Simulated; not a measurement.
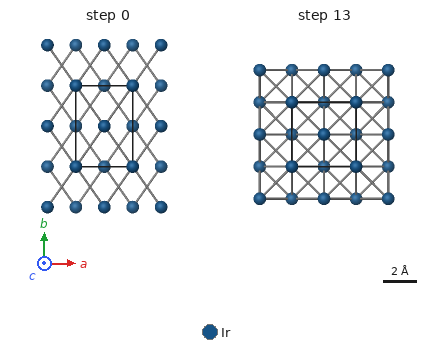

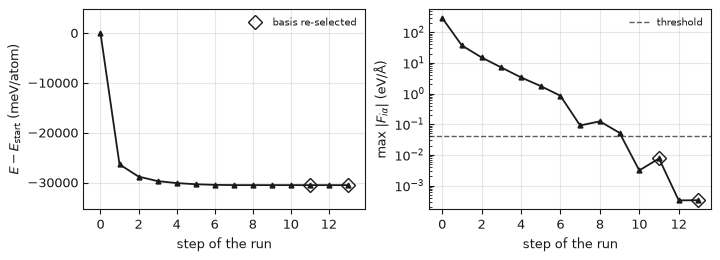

First and last geometry of a relaxation of a crystal of Ir (built on the O_69 type) (coarse preliminary run), with the history of the run. The picture is a ball-and-stick view of the conventional cell (4 times the calculation's cell), seen along the c axis. Lengths and directions refer to the drawn axes.

Case: O type (Fmmm, No. 69).

The calculation used an electronic-structure code, DFT PBE, scalar-relativistic, plane waves, PAW.

The input:
```yaml
crystal:
  lattice:
    - [0.0, 2.4626725258, 3.9084577817]
    - [1.7274522211, 0.0, 3.9084577817]
    - [1.7274522211, 2.4626725258, 0.0]
  atoms:
    - { symbol: Ir, position: [0.0871, 0.0871, 0.9129] }
    - { symbol: Ir, position: [0.9129, 0.9129, 0.0871] }
basis:
  ecutwfc: 420
kpoints:
  mp_grid: { grid: [6, 6, 6] }
hamiltonian:
  xc: pbe
scf:
  occupations: { method: gaussian, width: 0.1 }
  lower_state_search: "off"
output:
  forces: true
  stress: true
  eigenvalues: true
relax:
  adjacent_minimum: "off"
  f_tol: 0.04
  max_steps: 70
  cell: { stress_tol: 0.4 }
```

Q: Read the history and describe the run.

A: It converged. The largest moves relative to the cell, 0.50 Å, are those of Ir1 and Ir2. Ir1 goes along +c. Cell: a 3.455 → 3.905 Å (+13.0 %), b 4.925 → 3.911 Å (−20.6 %), c 7.817 → 8.479 Å (+8.5 %). Volume −2.6 %. Some distances before and after: Ir1–Ir2 1.362 → 2.486 Å, Ir1–Ir2 (another image) 3.543 → 2.627 Å, Ir1–Ir2 (another image) 3.077 → 2.624 Å, Ir1–Ir1 3.008 → 2.764 Å. New near contacts form: Ir1–Ir2 (3.54 → 2.63 Å). Bond angles that change, for instance: Ir1–Ir1–Ir1 70.1° → 89.9°, Ir1–Ir1–Ir1 109.9° → 90.1°. The space group (tolerance 0.01 Å) goes from Fmmm (No. 69) to I4/mmm (No. 139). After 11 accepted moves (13 points after the start) the energy has fallen by 30523 meV per atom. Largest force component: 290 eV/Å at the start, 0.00033 eV/Å at the end. The pressure goes from 651.74 to 0.03 GPa. At 2 points the geometry stayed and the basis and grid were re-selected for the new cell (energy shift of 3.5 meV per atom at most each time). The run took about 22 core-seconds on a shared host.
